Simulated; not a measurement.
System: rocksalt NaCl, space group Fm-3m, 2 atoms in the primitive cell, relaxed with r2SCAN; unstrained, cubic a = 5.605 Å. The cell is strained along x with the other two lengths held; symmetry fixes the atoms. Points keep the names and reduced coordinates of the unstrained primitive cell. Computed with an electronic-structure code: PBE, built-in PAW set, no spin polarisation, no spin-orbit coupling, 8×8×8 k mesh, 420 eV cutoff, Fermi-Dirac smearing of 0.02 eV.

At 0 % the lowest conduction levels at the points plotted lie 5.18 eV (Γ), 7.29 eV (L), 7.57 eV (X [010]/[001]) and 7.57 eV (X [100]) above the valence top at Γ.

How does each level move from 0 % to +5.11 %?

Γ falls by 0.21 eV, L falls by 0.11 eV, X [010]/[001] falls by 0.16 eV and X [100] falls by 0.15 eV. Straight lines through the points have slopes of −41 at Γ, −22 at L, −31 at X [010]/[001] and −28 at X [100] (meV for each 1 % of strain). The lowest is the one at Γ, over the whole range, so among these points the gap stays direct.

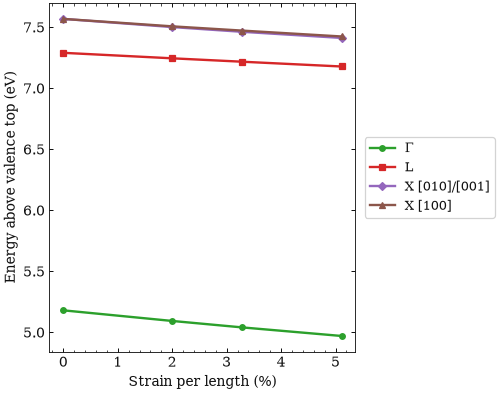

Lowest conduction level at each named k point, counted from the valence-band top at Γ. The names follow the standardised cell of this lattice; in reduced coordinates of the cell that was run, L is (0.5, 0.5, 0.5).

| strain | Γ (eV) | L (eV) | X [010]/[001] (eV) | X [100] (eV) |
| --- | --- | --- | --- | --- |
| 0 % | 5.18 | 7.29 | 7.57 | 7.57 |
| +2 % | 5.09 | 7.25 | 7.50 | 7.51 |
| +3.29 % | 5.04 | 7.22 | 7.46 | 7.47 |
| +5.11 % | 4.97 | 7.18 | 7.41 | 7.42 |

The strain splits the threefold valence top at Γ, and levels count from its highest part. LDA, GGA and most meta-GGA functionals understate gaps.

Cost: 4 timed runs behind this (PBE single point; inputs of 2 atoms) needed 0.63 to 1.1 s of wall time each, on 2 to 4 threads of Arm Neoverse V1 (where recorded). Some hosts were shared, so the times are rough. The program was a development build.
